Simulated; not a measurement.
## SnS: geometry relaxation (part 1 of 2)

System: SnS (Pnma, 8 atoms in the cell).
Method: DFT PBE+D3(BJ), scalar-relativistic, plane waves, PAW, no spin polarisation.

The structure was built on a prototype by a generator; it need not be a known phase.

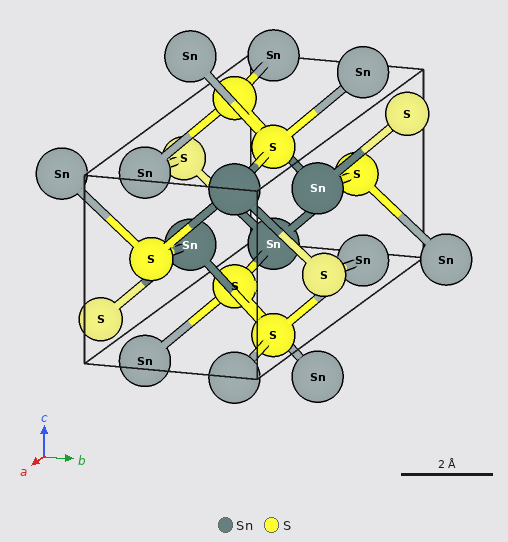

Figure 1. The structure as given in the input (ball-and-stick view of the cell of the calculation, seen slightly off an axis; neighbours outside the cell are drawn fainter).

Results in brief:

| quantity | value |
| --- | --- |
| outcome | converged |
| space group (tolerance 0.01 Å) | Pnma (62) |
| electrons treated | 80 |
| free energy | −27711.4281 eV |
| Fermi energy | 8.947 eV |
| gap on the k-point mesh | 0.85 eV |
| pressure | 0.00 GPa |
| final volume | 190.01 Å³ |
| largest force (length of the vector) at the end | 0.003 eV/Å |
| final cell | a = 11.149 Å, b = 4.001 Å, c = 4.260 Å, α = 90.00°, β = 90.00°, γ = 90.00° |
| hardware | 4 threads of Arm Neoverse V1, 24 GiB of memory available, shared host |
| wall time | 1.8 min (CPU time 6.9 min) |
| peak memory | 0.82 GiB |

The input:
```yaml
crystal:
  lattice:
    - [11.05381429, 0.0, 0.0]
    - [0.0, 4.0556464, 0.0]
    - [0.0, 0.0, 4.31698877]
  atoms:
    - { symbol: Sn, position: [0.123, 0.25, 0.091] }
    - { symbol: Sn, position: [0.377, 0.75, 0.591] }
    - { symbol: Sn, position: [0.623, 0.25, 0.409] }
    - { symbol: Sn, position: [0.877, 0.75, 0.909] }
    - { symbol: S, position: [0.357, 0.25, 0.016] }
    - { symbol: S, position: [0.143, 0.75, 0.516] }
    - { symbol: S, position: [0.857, 0.25, 0.484] }
    - { symbol: S, position: [0.643, 0.75, 0.984] }
basis:
  ecutwfc: 420
kpoints:
  mp_grid: { grid: [4, 8, 6] }
hamiltonian:
  xc: pbe
  dispersion: d3bj
scf:
  occupations: { method: gaussian, width: 0.02 }
output:
  forces: true
  stress: true
  eigenvalues: true
  write_density: true
  write_potential: true
  elf: true
  volumetric_format: npy
relax:
  adjacent_minimum: "off"
  f_tol: 0.005
  max_steps: 80
  cell: { stress_tol: 0.05 }
```

Launched with:
```bash
dft run input.yaml --threads 4 --pin off --max-ram 10240MiB --backend cpu --events-out ev --progress --plain --runs-dir out
```

What the program printed:
```
Engine: dft, aarch64-unknown-linux-gnu
Pseudopotentials: kind: paw
Pseudopotential: Sn, paw, valence charge 14, recommended cutoff 420 eV (normal), Sn.paw
Pseudopotential: S, paw, valence charge 6, recommended cutoff 420 eV (normal), S.paw
Functional definition: PBE
  parameter kappa = 0.804
  parameter beta = 0.06672455060314922
  exchange = pbe_x(kappa = kappa, mu = beta*pi^2/3)
  correlation = pbe_c(beta = beta)
Crystal: 8 atoms, lattice volume = 193.532 Å³
Basis set: ecut = 420 eV, 3779 PW (Γ), exchange–correlation on 150×60×60 points (8 copies of the dense FFT grid, shifted against one another)
Bands: 48, of which v1, the nominal top of the filled ones, is band 40 counted from 1 (39 counted from 0)
Symmetry: 8 space group operations
Space group: Pnma (ITA 62), of the structure as read, at distance tolerance 5.8e-5 Å
k-points: 60 of 192
Non-local potential: Sn, projectors of the file, l = 0: 2, l = 1: 2, l = 2: 2, l = 3: 2
Non-local potential: S, projectors of the file, l = 0: 2, l = 1: 2, l = 2: 2
PAW form: soft (Blöchl's): semilocal exchange-correlation on the pseudo side does not see the compensation charge
PAW one-centre angular grid: Sn, 590 points (default); XC on 64 Gauss nodes
PAW one-centre angular grid: S, 110 points (default); XC on 64 Gauss nodes
Initial density: superposition of atomic densities (neutral atoms: chi_scale 0, normalization atom), corrected by the library's trained network
Initial wavefunctions: pseudopotential atomic-orbital guess
Functional: x = pbe(κ = 0.804, μ = 0.2195149727645171), c = pbe(β = 0.06672455060314922)
SCF iter   1: F=—  HF=-27711.364515 eV  |F-HF|=—  |Δ(HF+E_count)|=         —  Δρ=1.66e-3  dr2=6.28e-3  ethr=1.77e-3  ⟨swp⟩=7.3  Hψ=12005  notcnv=0  defer=1
preconditioner: auto → Resta (q_TF=auto, 2.355 Å⁻¹)  ε∞=3.2  [insulator: Δε(μ)=0.888 eV  Ē_g=16.203 eV  σ=0.020 eV  W_gap=1.00  n_scr=48 (ndim 8)  ℏωp=23.9 eV  f_vac=0.000  D(μ)=0.00/eV (n_scr^D=0)  ε∞_Penn≈3.2]
SCF iter   2: F=—  HF=-27711.361441 eV  |F-HF|=—  |Δ(HF+E_count)|=   3.07e-3  Δρ=7.68e-4  dr2=8.46e-4  ethr=7.85e-6  ⟨swp⟩=2.3  Hψ=6107  notcnv=0  defer=176
SCF iter   3: F=—  HF=-27711.361745 eV  |F-HF|=—  |Δ(HF+E_count)|=   3.04e-4  Δρ=3.67e-4  dr2=1.73e-4  ethr=1.06e-6  ⟨swp⟩=3.0  Hψ=5272  notcnv=0  defer=176
SCF iter   4: F=—  HF=-27711.361914 eV  |F-HF|=—  |Δ(HF+E_count)|=   1.69e-4  Δρ=7.54e-5  dr2=9.02e-6  ethr=2.16e-7  ⟨swp⟩=2.0  Hψ=3700  notcnv=0  defer=176
SCF iter   5: F=—  HF=-27711.361630 eV  |F-HF|=—  |Δ(HF+E_count)|=   2.84e-4  Δρ=1.27e-5  dr2=2.80e-7  ethr=1.13e-8  ⟨swp⟩=3.0  Hψ=5104  notcnv=0  defer=176
SCF iter   6: F=-27711.361630 eV  HF=-27711.361630 eV  |F-HF|=7.59e-9  |Δ(HF+E_count)|=   1.62e-7  Δρ=3.74e-6  dr2=2.32e-8  ethr=1.25e-10  ⟨swp⟩=14.1  Hψ=21919  notcnv=0
SCF 1 converged in 6 iterations: F = -27711.361630 eV  dr2 = 2.32e-8
  greatest PAW one-centre occupation: 0.992 electrons in one spin orbital (limit 2), on the Sn atom at site 3 (counted from 0), in its partial waves of l = 2
relax step   1: F+E_penalty+E_count = -27711.36163038 eV  Δ(F+E_penalty+E_count) = +0.000e0 eV  max|allowed force component| = 1.492e-1 eV/Å  Δτ_max = 0.0000 Å  P = -1.140 GPa  Ω = 193.532 Å³  (6 SCF iters, dr2 threshold 1.00e-7 eV, accepted)
Crystal: 8 atoms, lattice volume = 183.736 Å³
Basis set: ecut = 420 eV, 3557 PW (Γ), exchange–correlation on 150×60×60 points (8 copies of the dense FFT grid, shifted against one another)
Initial density: handed on by an earlier stage of this run
Initial wavefunctions: those handed on with the density
iter 1 solved again at ethr=1.07e-4 eV; its pass at ethr=3.10e-3 eV (dr2=8.57e-2 eV) is discarded
SCF iter   1: F=—  HF=-27711.348916 eV  |F-HF|=—  |Δ(HF+E_count)|=         —  Δρ=8.03e-3  dr2=8.62e-2  ethr=1.07e-4  ⟨swp⟩=2.2  Hψ=16156  notcnv=0
preconditioner: auto → Resta (q_TF=auto, 2.375 Å⁻¹)  ε∞=3.3  [insulator: Δε(μ)=0.497 eV  Ē_g=16.326 eV  σ=0.020 eV  W_gap=1.00  n_scr=48 (ndim 8)  ℏωp=24.5 eV  f_vac=0.000  D(μ)=0.00/eV (n_scr^D=0)  ε∞_Penn≈3.3]
SCF iter   2: F=—  HF=-27711.338288 eV  |F-HF|=—  |Δ(HF+E_count)|=   1.06e-2  Δρ=4.16e-3  dr2=2.13e-2  ethr=1.07e-4  ⟨swp⟩=3.4  Hψ=5809  notcnv=0
SCF iter   3: F=—  HF=-27711.338326 eV  |F-HF|=—  |Δ(HF+E_count)|=   3.87e-5  Δρ=8.75e-4  dr2=1.27e-3  ethr=2.66e-5  ⟨swp⟩=3.0  Hψ=4560  notcnv=0
SCF iter   4: F=—  HF=-27711.338544 eV  |F-HF|=—  |Δ(HF+E_count)|=   2.17e-4  Δρ=1.66e-4  dr2=4.76e-5  ethr=1.58e-6  ⟨swp⟩=2.9  Hψ=5301  notcnv=0
SCF iter   5: F=—  HF=-27711.338371 eV  |F-HF|=—  |Δ(HF+E_count)|=   1.73e-4  Δρ=3.67e-5  dr2=2.54e-6  ethr=5.95e-8  ⟨swp⟩=2.7  Hψ=5092  notcnv=0
SCF iter   6: F=-27711.338372 eV  HF=-27711.338372 eV  |F-HF|=8.35e-9  |Δ(HF+E_count)|=   1.67e-6  Δρ=1.10e-5  dr2=2.53e-7  ethr=1.00e-9  ⟨swp⟩=12.2  Hψ=22618  notcnv=0
SCF 2 converged in 6 iterations: F = -27711.338372 eV  dr2 = 2.53e-7
  Residual-converged pass: ⟨swp⟩=1.1  Hψ=3123  notcnv=0  max |occ|·‖R‖ = 7.1e-9 eV (tolerance 1.0e-8 eV)  dr2=2.53e-7  dr2_onsite=4.59e-8  max |Δocc| = 1.9e-72
  greatest PAW one-centre occupation: 0.992 electrons in one spin orbital (limit 2), on the Sn atom at site 2 (counted from 0), in its partial waves of l = 2
relax step   2: F+E_penalty+E_count = -27711.33837246 eV  Δ(F+E_penalty+E_count) = +2.326e-2 eV  max|allowed force component| = 2.739e-1 eV/Å  Δτ_max = 0.1809 Å  P = +1.698 GPa  Ω = 183.736 Å³  energy of the carried Pulay correction = +1.875e-3 eV  (6 SCF iters, dr2 threshold 8.00e-7 eV, rejected (line search))
Crystal: 8 atoms, lattice volume = 189.749 Å³
Basis set: ecut = 420 eV, 3695 PW (Γ), exchange–correlation on 150×60×60 points (8 copies of the dense FFT grid, shifted against one another)
iter 1 solved again at ethr=7.30e-5 eV; its pass at ethr=3.10e-3 eV (dr2=5.84e-2 eV) is discarded
SCF iter   1: F=—  HF=-27711.425814 eV  |F-HF|=—  |Δ(HF+E_count)|=         —  Δρ=6.50e-3  dr2=5.92e-2  ethr=7.30e-5  ⟨swp⟩=2.5  Hψ=16136  notcnv=0
preconditioner: auto → Resta (q_TF=auto, 2.363 Å⁻¹)  ε∞=3.2  [insulator: Δε(μ)=0.756 eV  Ē_g=16.270 eV  σ=0.020 eV  W_gap=1.00  n_scr=48 (ndim 8)  ℏωp=24.1 eV  f_vac=0.000  D(μ)=0.00/eV (n_scr^D=0)  ε∞_Penn≈3.2]
SCF iter   2: F=—  HF=-27711.420575 eV  |F-HF|=—  |Δ(HF+E_count)|=   5.24e-3  Δρ=3.44e-3  dr2=1.57e-2  ethr=7.30e-5  ⟨swp⟩=3.1  Hψ=5771  notcnv=0
SCF iter   3: F=—  HF=-27711.421489 eV  |F-HF|=—  |Δ(HF+E_count)|=   9.14e-4  Δρ=6.79e-4  dr2=8.46e-4  ethr=1.96e-5  ⟨swp⟩=3.0  Hψ=4559  notcnv=0
SCF iter   4: F=—  HF=-27711.421626 eV  |F-HF|=—  |Δ(HF+E_count)|=   1.37e-4  Δρ=1.35e-4  dr2=3.83e-5  ethr=1.06e-6  ⟨swp⟩=2.6  Hψ=4971  notcnv=0
SCF iter   5: F=—  HF=-27711.421383 eV  |F-HF|=—  |Δ(HF+E_count)|=   2.43e-4  Δρ=3.95e-5  dr2=3.72e-6  ethr=4.79e-8  ⟨swp⟩=3.0  Hψ=5280  notcnv=0
SCF iter   6: F=—  HF=-27711.421381 eV  |F-HF|=—  |Δ(HF+E_count)|=   1.60e-6  Δρ=1.18e-5  dr2=3.59e-7  ethr=4.65e-9  ⟨swp⟩=2.0  Hψ=5079  notcnv=0
SCF iter   7: F=—  HF=-27711.421381 eV  |F-HF|=—  |Δ(HF+E_count)|=   1.55e-7  Δρ=2.31e-6  dr2=1.06e-8  ethr=4.49e-10  ⟨swp⟩=3.0  Hψ=5280  notcnv=0
SCF iter   8: F=—  HF=-27711.421381 eV  |F-HF|=—  |Δ(HF+E_count)|=   7.44e-9  Δρ=7.32e-7  dr2=1.01e-9  ethr=1.32e-11  ⟨swp⟩=2.0  Hψ=5280  notcnv=0
SCF iter   9: F=-27711.421381 eV  HF=-27711.421381 eV  |F-HF|=1.46e-11  |Δ(HF+E_count)|=  4.55e-10  Δρ=1.69e-7  dr2=7.35e-11  ethr=1.00e-12  ⟨swp⟩=5.3  Hψ=15453  notcnv=0
SCF 3 converged in 9 iterations: F = -27711.421381 eV  dr2 = 7.35e-11
relax step   3: F+E_penalty+E_count = -27711.42138118 eV  Δ(F+E_penalty+E_count) = -5.975e-2 eV  max|allowed force component| = 6.547e-2 eV/Å  Δτ_max = 0.0557 Å  P = +0.023 GPa  Ω = 189.749 Å³  energy of the carried Pulay correction = +7.127e-4 eV  (9 SCF iters, accepted)
Crystal: 8 atoms, lattice volume = 189.624 Å³
iter 1 solved again at ethr=7.92e-6 eV; its pass at ethr=3.10e-3 eV (dr2=6.34e-3 eV) is discarded
SCF iter   1: F=—  HF=-27711.426656 eV  |F-HF|=—  |Δ(HF+E_count)|=         —  Δρ=2.47e-3  dr2=6.37e-3  ethr=7.92e-6  ⟨swp⟩=3.7  Hψ=15925  notcnv=0
preconditioner: auto → Resta (q_TF=auto, 2.363 Å⁻¹)  ε∞=3.2  [insulator: Δε(μ)=0.832 eV  Ē_g=16.278 eV  σ=0.020 eV  W_gap=1.00  n_scr=48 (ndim 8)  ℏωp=24.1 eV  f_vac=0.000  D(μ)=0.00/eV (n_scr^D=0)  ε∞_Penn≈3.2]
SCF iter   2: F=—  HF=-27711.426431 eV  |F-HF|=—  |Δ(HF+E_count)|=   2.25e-4  Δρ=1.31e-3  dr2=1.74e-3  ethr=7.92e-6  ⟨swp⟩=2.3  Hψ=5314  notcnv=0
SCF iter   3: F=—  HF=-27711.426753 eV  |F-HF|=—  |Δ(HF+E_count)|=   3.22e-4  Δρ=2.30e-4  dr2=7.66e-5  ethr=2.17e-6  ⟨swp⟩=2.0  Hψ=4013  notcnv=0
SCF iter   4: F=—  HF=-27711.426715 eV  |F-HF|=—  |Δ(HF+E_count)|=   3.80e-5  Δρ=4.25e-5  dr2=3.41e-6  ethr=9.57e-8  ⟨swp⟩=2.2  Hψ=5055  notcnv=0
SCF iter   5: F=—  HF=-27711.426717 eV  |F-HF|=—  |Δ(HF+E_count)|=   1.51e-6  Δρ=1.26e-5  dr2=3.22e-7  ethr=3.92e-10  ⟨swp⟩=12.5  Hψ=23844  notcnv=0
SCF iter   6: F=-27711.426717 eV  HF=-27711.426717 eV  |F-HF|=3.66e-9  |Δ(HF+E_count)|=   9.19e-8  Δρ=3.53e-6  dr2=3.27e-8  ethr=3.92e-10  ⟨swp⟩=9.4  Hψ=18255  notcnv=0
SCF 4 converged in 6 iterations: F = -27711.426717 eV  dr2 = 3.27e-8
relax step   4: F+E_penalty+E_count = -27711.42671670 eV  Δ(F+E_penalty+E_count) = -5.336e-3 eV  max|allowed force component| = 2.398e-2 eV/Å  Δτ_max = 0.0706 Å  P = +0.043 GPa  Ω = 189.624 Å³  energy of the carried Pulay correction = +7.365e-4 eV  (6 SCF iters, dr2 threshold 3.14e-7 eV, accepted)
Crystal: 8 atoms, lattice volume = 189.464 Å³
Basis set: ecut = 420 eV, 3703 PW (Γ), exchange–correlation on 150×60×60 points (8 copies of the dense FFT grid, shifted against one another)
iter 1 solved again at ethr=1.23e-6 eV; its pass at ethr=3.10e-3 eV (dr2=9.81e-4 eV) is discarded
SCF iter   1: F=—  HF=-27711.428399 eV  |F-HF|=—  |Δ(HF+E_count)|=         —  Δρ=6.69e-4  dr2=9.73e-4  ethr=1.23e-6  ⟨swp⟩=3.2  Hψ=16152  notcnv=0
preconditioner: auto → Resta (q_TF=auto, 2.363 Å⁻¹)  ε∞=3.2  [insulator: Δε(μ)=0.826 eV  Ē_g=16.271 eV  σ=0.020 eV  W_gap=1.00  n_scr=48 (ndim 8)  ℏωp=24.1 eV  f_vac=0.000  D(μ)=0.00/eV (n_scr^D=0)  ε∞_Penn≈3.2]
SCF iter   2: F=—  HF=-27711.428322 eV  |F-HF|=—  |Δ(HF+E_count)|=   7.64e-5  Δρ=3.59e-4  dr2=1.90e-4  ethr=1.22e-6  ⟨swp⟩=2.3  Hψ=3970  notcnv=0
SCF iter   3: F=—  HF=-27711.428296 eV  |F-HF|=—  |Δ(HF+E_count)|=   2.66e-5  Δρ=1.04e-4  dr2=1.80e-5  ethr=2.38e-7  ⟨swp⟩=2.4  Hψ=4067  notcnv=0
SCF iter   4: F=—  HF=-27711.428302 eV  |F-HF|=—  |Δ(HF+E_count)|=   6.80e-6  Δρ=1.69e-5  dr2=5.20e-7  ethr=2.25e-8  ⟨swp⟩=2.0  Hψ=3800  notcnv=0
SCF iter   5: F=-27711.428303 eV  HF=-27711.428303 eV  |F-HF|=2.02e-8  |Δ(HF+E_count)|=   2.07e-7  Δρ=5.02e-6  dr2=4.28e-8  ethr=3.61e-10  ⟨swp⟩=11.6  Hψ=21568  notcnv=0
SCF 5 converged in 5 iterations: F = -27711.428303 eV  dr2 = 4.28e-8
relax step   5: F+E_penalty+E_count = -27711.42830261 eV  Δ(F+E_penalty+E_count) = -1.586e-3 eV  max|allowed force component| = 2.386e-2 eV/Å  Δτ_max = 0.0153 Å  P = +0.065 GPa  Ω = 189.464 Å³  energy of the carried Pulay correction = +7.669e-4 eV  (5 SCF iters, dr2 threshold 2.89e-7 eV, accepted)
Crystal: 8 atoms, lattice volume = 190.167 Å³
Basis set: ecut = 420 eV, 3719 PW (Γ), exchange–correlation on 150×60×60 points (8 copies of the dense FFT grid, shifted against one another)
iter 1 solved again at ethr=5.33e-7 eV; its pass at ethr=3.10e-3 eV (dr2=4.27e-4 eV) is discarded
SCF iter   1: F=—  HF=-27711.428594 eV  |F-HF|=—  |Δ(HF+E_count)|=         —  Δρ=4.78e-4  dr2=4.47e-4  ethr=5.33e-7  ⟨swp⟩=3.1  Hψ=14542  notcnv=0
preconditioner: auto → Resta (q_TF=auto, 2.362 Å⁻¹)  ε∞=3.2  [insulator: Δε(μ)=0.845 eV  Ē_g=16.267 eV  σ=0.020 eV  W_gap=1.00  n_scr=48 (ndim 8)  ℏωp=24.1 eV  f_vac=0.000  D(μ)=0.00/eV (n_scr^D=0)  ε∞_Penn≈3.2]
SCF iter   2: F=—  HF=-27711.428524 eV  |F-HF|=—  |Δ(HF+E_count)|=   6.93e-5  Δρ=2.58e-4  dr2=9.47e-5  ethr=5.33e-7  ⟨swp⟩=2.4  Hψ=3974  notcnv=0
SCF iter   3: F=—  HF=-27711.428507 eV  |F-HF|=—  |Δ(HF+E_count)|=   1.73e-5  Δρ=5.59e-5  dr2=5.49e-6  ethr=1.18e-7  ⟨swp⟩=2.4  Hψ=3935  notcnv=0
SCF iter   4: F=—  HF=-27711.428509 eV  |F-HF|=—  |Δ(HF+E_count)|=   1.44e-6  Δρ=9.65e-6  dr2=1.72e-7  ethr=6.86e-9  ⟨swp⟩=2.8  Hψ=5076  notcnv=0
SCF iter   5: F=-27711.428509 eV  HF=-27711.428509 eV  |F-HF|=4.35e-9  |Δ(HF+E_count)|=   4.98e-8  Δρ=2.77e-6  dr2=1.41e-8  ethr=9.37e-11  ⟨swp⟩=10.8  Hψ=19665  notcnv=0
SCF 6 converged in 5 iterations: F = -27711.428509 eV  dr2 = 1.41e-8
relax step   6: F+E_penalty+E_count = -27711.42850860 eV  Δ(F+E_penalty+E_count) = -2.060e-4 eV  max|allowed force component| = 1.084e-2 eV/Å  Δτ_max = 0.0092 Å  P = -0.022 GPa  Ω = 190.167 Å³  energy of the carried Pulay correction = +6.333e-4 eV  (5 SCF iters, dr2 threshold 7.50e-8 eV, accepted)
Crystal: 8 atoms, lattice volume = 190.011 Å³
iter 1 solved again at ethr=2.50e-7 eV; its pass at ethr=3.10e-3 eV (dr2=2.00e-4 eV) is discarded
SCF iter   1: F=—  HF=-27711.428819 eV  |F-HF|=—  |Δ(HF+E_count)|=         —  Δρ=3.75e-4  dr2=2.12e-4  ethr=2.50e-7  ⟨swp⟩=3.2  Hψ=14796  notcnv=0
preconditioner: auto → Resta (q_TF=auto, 2.362 Å⁻¹)  ε∞=3.2  [insulator: Δε(μ)=0.852 eV  Ē_g=16.265 eV  σ=0.020 eV  W_gap=1.00  n_scr=48 (ndim 8)  ℏωp=24.1 eV  f_vac=0.000  D(μ)=0.00/eV (n_scr^D=0)  ε∞_Penn≈3.2]
SCF iter   2: F=—  HF=-27711.428801 eV  |F-HF|=—  |Δ(HF+E_count)|=   1.86e-5  Δρ=2.06e-4  dr2=5.91e-5  ethr=2.50e-7  ⟨swp⟩=1.6  Hψ=3904  notcnv=0
SCF iter   3: F=—  HF=-27711.428719 eV  |F-HF|=—  |Δ(HF+E_count)|=   8.19e-5  Δρ=3.40e-5  dr2=2.40e-6  ethr=7.38e-8  ⟨swp⟩=2.2  Hψ=4079  notcnv=0
SCF iter   4: F=—  HF=-27711.428715 eV  |F-HF|=—  |Δ(HF+E_count)|=   4.12e-6  Δρ=7.85e-6  dr2=9.94e-8  ethr=3.00e-9  ⟨swp⟩=2.0  Hψ=4630  notcnv=0
SCF iter   5: F=—  HF=-27711.428715 eV  |F-HF|=—  |Δ(HF+E_count)|=   5.07e-8  Δρ=2.03e-6  dr2=8.71e-9  ethr=9.98e-12  ⟨swp⟩=9.2  Hψ=17853  notcnv=0
SCF iter   6: F=-27711.428715 eV  HF=-27711.428715 eV  |F-HF|=1.42e-10  |Δ(HF+E_count)|=   3.09e-9  Δρ=5.99e-7  dr2=7.27e-10  ethr=9.98e-12  ⟨swp⟩=8.0  Hψ=16545  notcnv=0
SCF 7 converged in 6 iterations: F = -27711.428715 eV  dr2 = 7.27e-10
relax step   7: F+E_penalty+E_count = -27711.42871467 eV  Δ(F+E_penalty+E_count) = -2.061e-4 eV  max|allowed force component| = 2.430e-3 eV/Å  Δτ_max = 0.0090 Å  P = -0.005 GPa  Ω = 190.011 Å³  energy of the carried Pulay correction = +6.629e-4 eV  (6 SCF iters, dr2 threshold 7.98e-9 eV, accepted)
Basis set: ecut = 420 eV, 3703 PW (Γ), exchange–correlation on 150×54×60 points (8 copies of the dense FFT grid, shifted against one another)
Initial wavefunctions: pseudopotential atomic-orbital guess (no wavefunctions were taken with the density)
iter 1 solved again at ethr=3.89e-7 eV; its pass at ethr=3.10e-3 eV (dr2=3.11e-4 eV) is discarded
SCF iter   1: F=—  HF=-27711.428099 eV  |F-HF|=—  |Δ(HF+E_count)|=         —  Δρ=2.23e-5  dr2=1.26e-7  ethr=3.89e-7  ⟨swp⟩=3.2  Hψ=19170  notcnv=0
eigensolver tolerance schedule: the retry pair's looser diagonalisation over-reported the residual by 2479.09 of it (diagonalisation noise at 0.45 of the residual, at the tolerance the schedule requests for it); recorded, not acted on — ethr = c·dr2/N_el stays at c = 1.0e-1
preconditioner: auto → Resta (q_TF=auto, 2.362 Å⁻¹)  ε∞=3.2  [insulator: Δε(μ)=0.852 eV  Ē_g=16.266 eV  σ=0.020 eV  W_gap=1.00  n_scr=48 (ndim 8)  ℏωp=24.1 eV  f_vac=0.000  D(μ)=0.00/eV (n_scr^D=0)  ε∞_Penn≈3.2]
SCF iter   2: F=—  HF=-27711.428093 eV  |F-HF|=—  |Δ(HF+E_count)|=   5.58e-6  Δρ=1.16e-5  dr2=3.68e-8  ethr=1.57e-10  ⟨swp⟩=3.4  Hψ=6145  notcnv=0
SCF iter   3: F=—  HF=-27711.428093 eV  |F-HF|=—  |Δ(HF+E_count)|=   1.32e-7  Δρ=1.61e-6  dr2=3.18e-9  ethr=4.60e-11  ⟨swp⟩=2.0  Hψ=5280  notcnv=0
SCF iter   4: F=—  HF=-27711.428093 eV  |F-HF|=—  |Δ(HF+E_count)|=  1.09e-11  Δρ=5.42e-7  dr2=2.29e-10  ethr=3.98e-12  ⟨swp⟩=2.0  Hψ=5201  notcnv=0
SCF iter   5: F=-27711.428093 eV  HF=-27711.428093 eV  |F-HF|=1.46e-11  |Δ(HF+E_count)|=  1.60e-10  Δρ=7.42e-8  dr2=1.03e-11  ethr=1.00e-12  ⟨swp⟩=6.9  Hψ=14215  notcnv=0
SCF 8 converged in 5 iterations: F = -27711.428093 eV  dr2 = 1.03e-11
relax step   8: F+E_penalty+E_count = -27711.42809315 eV  Δ(F+E_penalty+E_count) = +6.215e-4 eV  max|allowed force component| = 2.544e-3 eV/Å  Δτ_max = 0.0000 Å  P = -0.004 GPa  Ω = 190.011 Å³  stress off target by 1.00e-2 GPa  SCF on the basis re-selected at this cell (its energy is not comparable with the rows above)  (5 SCF iters)
```

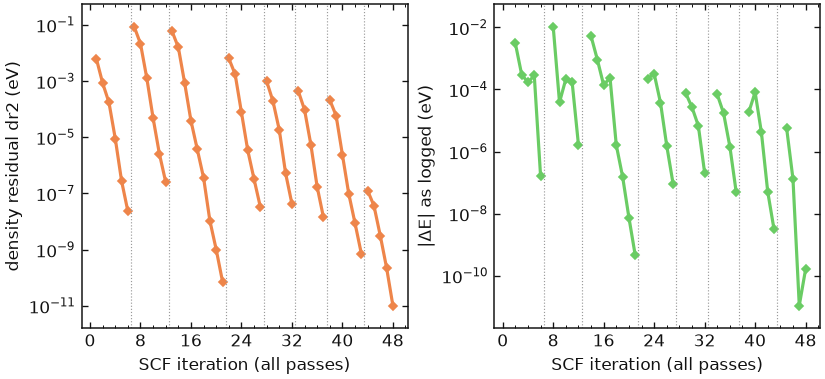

Figure 2. Convergence of the self-consistent field: density residual dr2 and size of the energy change against the SCF iteration. The dotted lines part the SCF passes of the relaxation: geometry steps, rejected trials and re-solves on a re-selected basis. The 8 passes take 5 to 9 iterations each, 48 in all.
